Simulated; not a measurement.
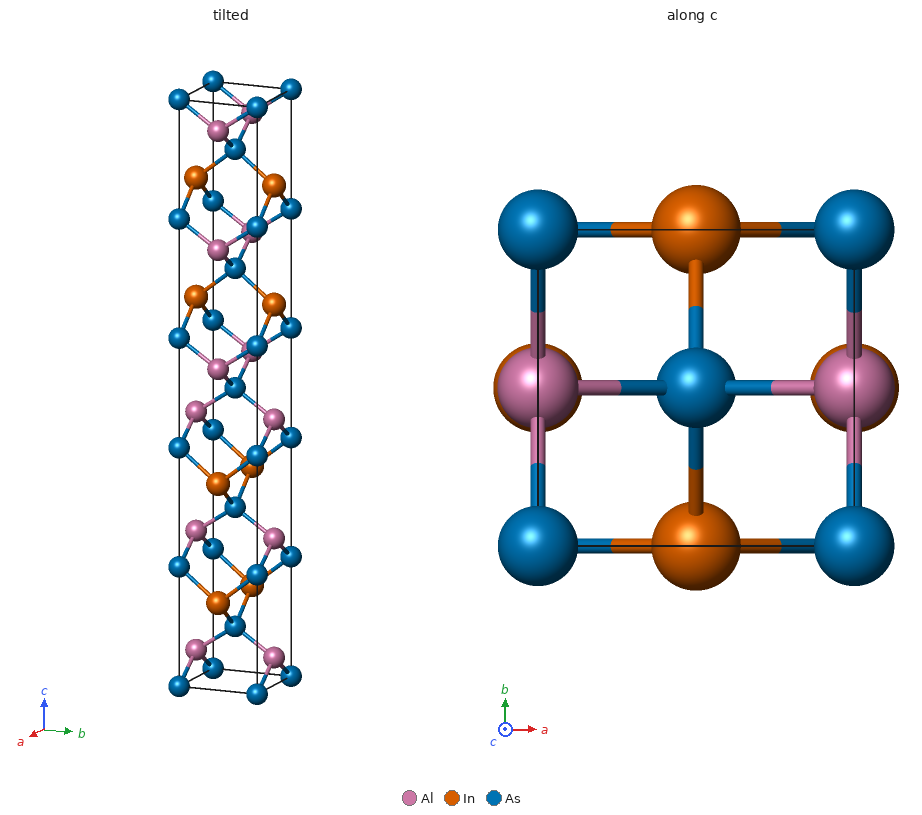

Shown here is a ball-and-stick view of the crystal, taken slightly off an axis and along the c axis. The box is the conventional unit cell; atoms on or close to its faces, edges and corners are drawn wherever they repeat. Cell: a = 4.17 Å, b = 4.17 Å, c = 29.58 Å, α = 90.00°, β = 90.00°, γ = 90.00°.

The cell started as a structure type filled with these elements by a generator (whether the compound takes this form wasn't checked). Earlier steps of the study, as a rule a relaxation of our own, may have changed the cell and positions, so they can lie some per cent off the listed ones. It was the input of a calculation with the program.

State composition, symmetry and coordination.

The stoichiometry is Al$_{3}$In$_{2}$As$_{5}$. Its lattice is body-centred tetragonal, its space group I-4m2 (No. 119). In the cell are 6 Al, 4 In, 10 As, which makes 2 formula units. The Al atoms are each bonded to four As in a tetrahedral arrangement at about 2.5 Å. Each In atom has four As in a tetrahedral arrangement at about 2.6 Å around it. As takes three kinds of site: 4e with two Al and two In in a distorted tetrahedral arrangement (about 2.5 Å to Al, 2.6 Å to In); 2a with four Al in a tetrahedral arrangement at about 2.5 Å; 4e with two Al and two In in a distorted tetrahedral arrangement (about 2.5 Å to Al, 2.6 Å to In). The bonds build a three-dimensional framework.

Computed with DFT PBE, scalar-relativistic, plane waves, PAW. Settings: plane-wave cutoff 420 eV, k-points about 0.21 Å⁻¹ apart, Gaussian smearing of 0.02 eV, no spin polarisation.

What is the band gap, if any?

A semiconductor at this level, with a gap of 0.68 eV, direct.

Give the Bader charge of each element.

Al +1.92 e; In +0.74 e; As -1.90 to -1.33 e.

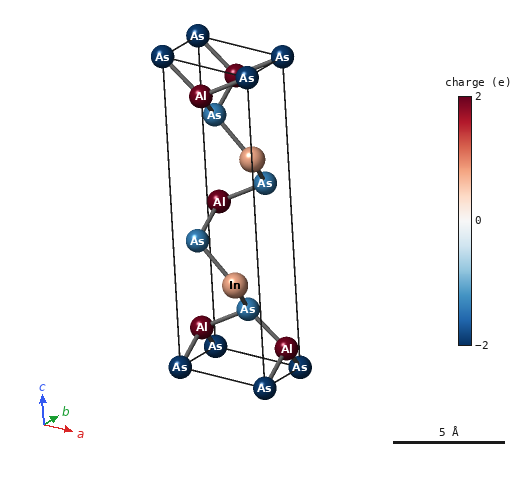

The atoms coloured by those charges. The run's cell of 10 atoms is drawn in a reduced setting, so axes and origin can differ from the first picture.

Is the structure in equilibrium?

Yes. All forces vanish to within 0.01 eV/Å. The pressure is 0.0 GPa, close to zero.

The PBE single point behind this (10 atoms in its input) took 2.5 min on 4 threads of Intel Xeon 6975P-C (Granite Rapids), with a peak memory of 3.5 GiB. The command was `dft run input.yaml --threads 4 --pin off --max-ram 8192MiB --backend cpu --events-out ev --progress --plain --runs-dir out`. The host was shared, so the time is rough. The program was a development build.
